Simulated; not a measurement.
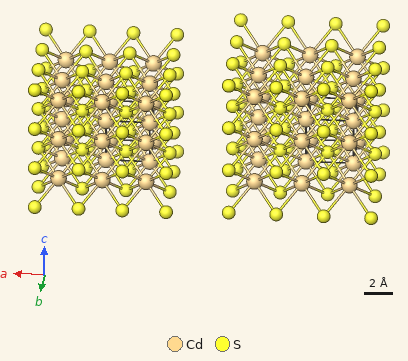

Two geometries of solid CdS (built on the CsCl type), drawn at one scale. One is the start of a relaxation, the other its converged end. A ball-and-stick model of the cell of the calculation, repeated 2 × 2 × 2 with one cell outlined, seen from a free direction.

All numbers below come from an electronic-structure code, DFT, PBE, plane waves, PAW. Set-up: plane-wave cutoff 420 eV; k-point mesh 8 × 8 × 8; occupations fermi dirac; smearing width 0.02 eV; no spin polarisation; cell and atoms relaxed; force threshold 0.005 eV/Å.

Which one is relaxed?

The right one is the relaxed one. Over 5 accepted moves (7 points after the start) the energy falls by 0.627 eV per cell of the calculation. All forces vanish by symmetry, so only the cell relaxes. The pressure goes from 29.57 to 0.01 GPa. At 2 points the geometry stayed and the basis and grid were re-selected for the new cell (energy shift of 2.9 meV per cell of the calculation at most each time). No atom moves by more than 0.005 Å relative to the cell. Cell: a = b = c 3.144 → 3.409 Å (+8.4 %). Volume +27.5 %. Among the contacts that change: Cd–S 2.723 → 2.953 Å. The space group stays Pm-3m (No. 221). Cost: 6.5 s on 2 threads of Arm Neoverse V1 (shared host), peak memory 0.31 GiB.
